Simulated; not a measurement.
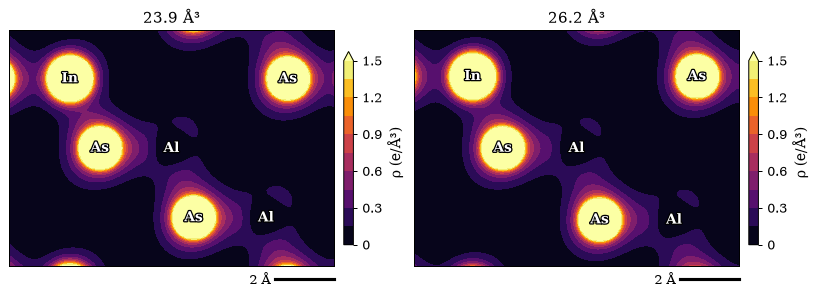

Al2InAs3. The valence charge density (pseudo) of cells scaled evenly to different volumes (given per atom above each panel), on the (110) plane of each (indices in the axes of the cell below), at one length scale and on one colour scale.

A structure generated by program, which may or may not match a known phase.

These are results of DFT PBE, scalar-relativistic, plane waves, PAW, not measurements.

The largest cell:

```yaml
crystal:
  lattice:
    - [4.19695, 0.00000, 0.00000]
    - [-2.09847, 3.63466, 0.00000]
    - [0.00000, 0.00000, 10.28897]
  atoms:
    - { symbol: Al, position: [0.00000, 0.00000, 0.00645] }
    - { symbol: Al, position: [0.66667, 0.33333, 0.32707] }
    - { symbol: In, position: [0.33333, 0.66667, 0.66548] }
    - { symbol: As, position: [0.00000, 0.00000, 0.76459] }
    - { symbol: As, position: [0.33333, 0.66667, 0.40324] }
    - { symbol: As, position: [0.66667, 0.33333, 0.08318] }
```

| volume (Å³/atom) | Al–As contact in the plane (Å) | ρ at its midpoint (e/Å³) | pressure (GPa) | gap on the mesh (eV) | 
| --- | --- | --- | --- | --- |
| 23.87 | 2.416 | 0.503 | 4.3 | 1.00 | 
| 25.40 | 2.465 | ? | ? | ? | 
| 26.16 | 2.488 | 0.455 | −1.7 | 0.48 | 

Question: Estimate the missing row, and compare with the calculation.

Answer: Over the known rows ln ρ falls by 1.39 per Å of Al–As distance (the line through the two), which gives 0.470 e/Å³ at 2.465 Å; the calculation gives 0.469 e/Å³. For the pressure, a straight line in volume between the neighbouring rows gives 0.3 GPa; the calculation gives 0.0. For the gap on the mesh, a straight line in volume between the neighbouring rows gives 0.65 eV; the calculation gives 0.65.

Wall-clock times with 6 atoms in the input: PBE fixed-volume relaxation (2 runs), 18 to 20 s each; PBE single point, 46 s. They ran on 4 threads of Arm Neoverse V1. Launch command: `dft run input.yaml --threads 4 --pin off --max-ram 8192MiB --backend cpu --events-out ev --progress --plain --runs-dir out`. This isn't a like-for-like benchmark. The hosts were shared, so the times are rough. The program was a development build.
